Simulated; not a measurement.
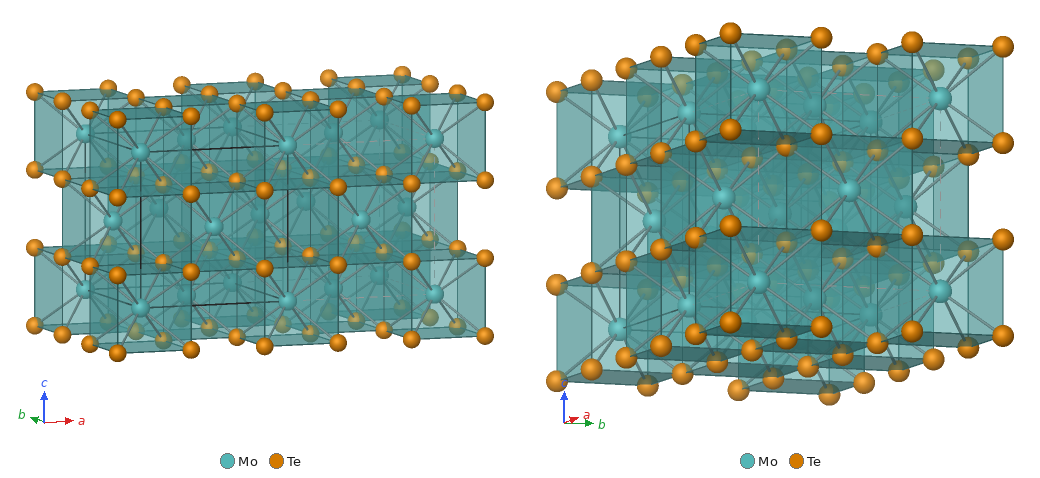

Polyhedra are drawn about Mo (bonds: Mo–Te below 3.2 Å); other atoms are plain spheres. Two views of the same piece.

Te2Mo (space group Fm-3m, No. 225): the input geometry of an electronic-structure calculation (not necessarily at equilibrium); the starting structure was generated, so it need not be a known form of this composition.

Q: What figure surrounds each Mo atom, and what does it share with the other drawn polyhedra?

A: Mo: MoTe8 cube, sharing edges with twelve neighbours.

Q: What is the connectivity of the polyhedra: isolated, groups, chains, layers or framework?

A: They form a three-dimensional framework of edge-sharing cubes.

Q: How far apart are the centres of linked polyhedra?

A: Centre to centre across a shared edge: 4.69 Å.

The HSE06 single point behind this (3 atoms in its input) took 9.5 s (wall time) on 4 threads of Arm Neoverse V1. The host was shared with other jobs. The program was a development build.
